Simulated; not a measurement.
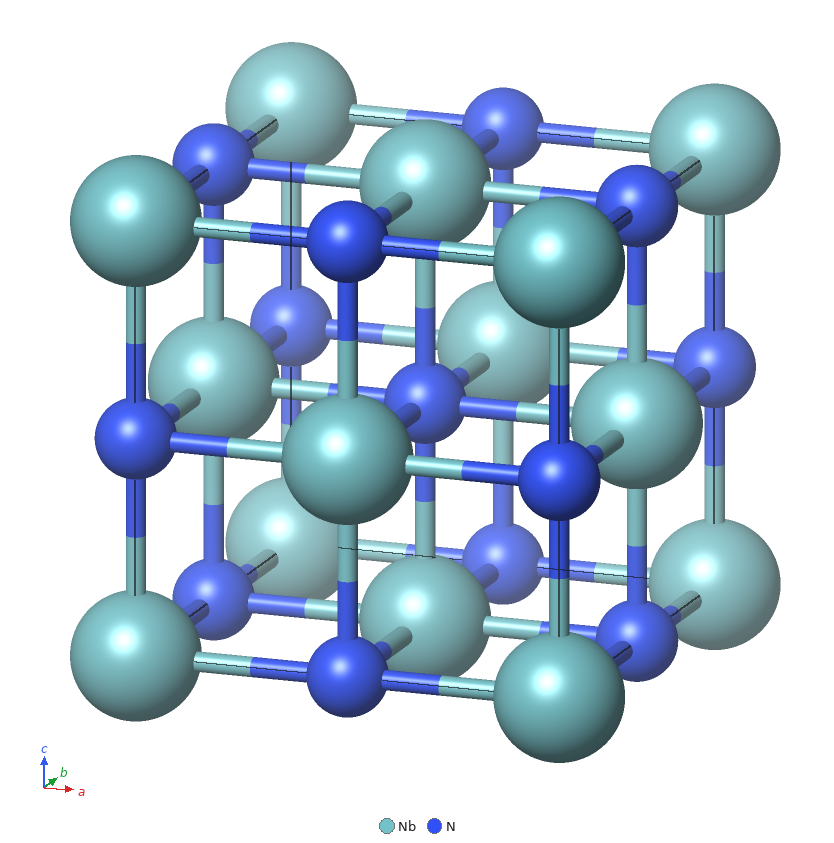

An orthographic ball-and-stick view of the structure, slightly off an axis. The edges of the conventional unit cell are marked. Cell: a = 4.42 Å, b = 4.42 Å, c = 4.42 Å, α = 90.00°, β = 90.00°, γ = 90.00°.

The model was built from a random cell made by a generator, so it need not be a real form of the compound. Earlier steps of the study may have refined or changed the cell and positions. It was run through an electronic-structure code as a DFT input.

**What structure is drawn here?**

Formula: NbN. The structure has Fm-3m (No. 225) symmetry and a face-centred cubic lattice. It belongs to the family called rock salt (NaCl type). One cell contains 4 Nb, 4 N, 8 atoms in all. Nb bonds to six N in an octahedral arrangement at about 2.2 Å. The neighbours of N are six Nb in an octahedral arrangement at about 2.2 Å. Some metal-metal contacts may not be counted. The bonds build a three-dimensional framework.

Calculation details: unnamed code, DFT PBE, scalar-relativistic, plane waves, PAW; E_cut = 420 eV, k-points about 0.11 Å⁻¹ apart, Gaussian smearing of 0.1 eV, no spin polarisation.

**Does it come out as a metal, or with a gap?**

No gap: in this calculation bands cross the Fermi level.

**How charged are the atoms, by the Bader scheme?**

Nb +1.76 e; N -1.76 e.

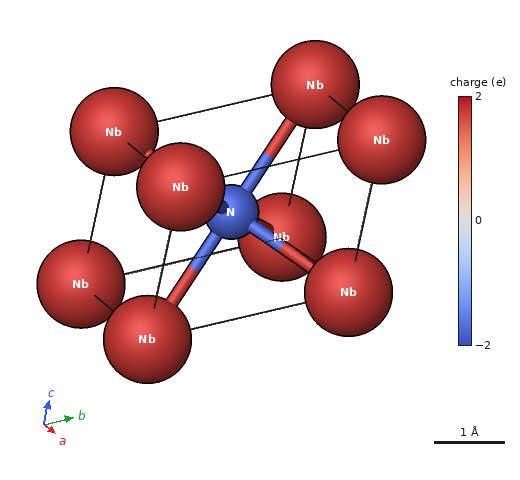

The atoms coloured by those charges. The run's cell of 2 atoms is drawn, so axes and origin can differ from the first picture.

**Is this the optimised geometry for these settings?**

Yes. All forces vanish to within 0.01 eV/Å. The pressure is 0.0 GPa, close to zero.

Run time: the PBE single point behind this (2 atoms in its input) took 23 s (wall time) on one thread of Arm Neoverse V1, with a peak memory of 0.38 GiB. The command was `dft run input.yaml --threads 1 --pin off --max-ram 2560MiB --backend cpu --events-out ev --progress --plain --runs-dir out`. The host was shared, and the program was a development build.
